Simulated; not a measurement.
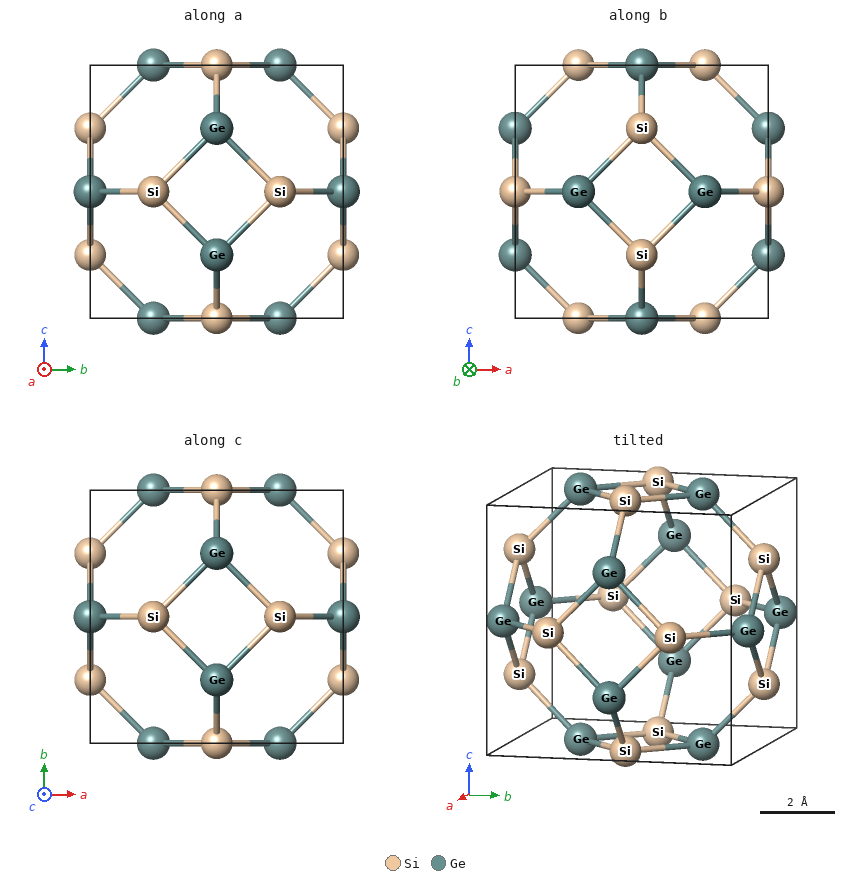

Drawn in the ball-and-stick manner and seen along the a axis, along the b axis, along the c axis and slightly off an axis. Atoms at the boundary of the conventional unit cell (the box) are drawn once for each face, edge or corner they touch.

Lattice parameters: a = 6.899 Å, b = 6.899 Å, c = 6.899 Å, α = 90.00°, β = 90.00°, γ = 90.00°. Put a along x and b in the xy plane.

Give the structure in the form of a POSCAR file.

Answer.
```
Si Ge
1.0
     6.899    0.000    0.000
     0.000    6.899    0.000
     0.000    0.000    6.899
Si Ge
6 6
Direct
  0.7500 0.5000 0.0000
  0.5000 0.0000 0.7500
  0.0000 0.7500 0.5000
  0.0000 0.2500 0.5000
  0.2500 0.5000 0.0000
  0.5000 0.0000 0.2500
  0.5000 0.7500 0.0000
  0.7500 0.0000 0.5000
  0.0000 0.5000 0.7500
  0.2500 0.0000 0.5000
  0.0000 0.5000 0.2500
  0.5000 0.2500 0.0000
```

Its origin is a structure type filled with these elements by a generator (whether the compound takes this form wasn't checked). Earlier steps of the study may have refined or changed the cell and positions. It was run through an electronic-structure code as a DFT input.

The PBE single point behind this (12 atoms in its input) took 11 s (wall time) on one thread of Intel Xeon Platinum 8375C (Ice Lake), with a peak memory of 0.65 GiB. Command: `dft run input.yaml --threads 1 --pin off --max-ram 2560MiB --backend cpu --events-out ev --progress --plain --runs-dir out`. The host was shared, so the time is rough. The program was a development build.
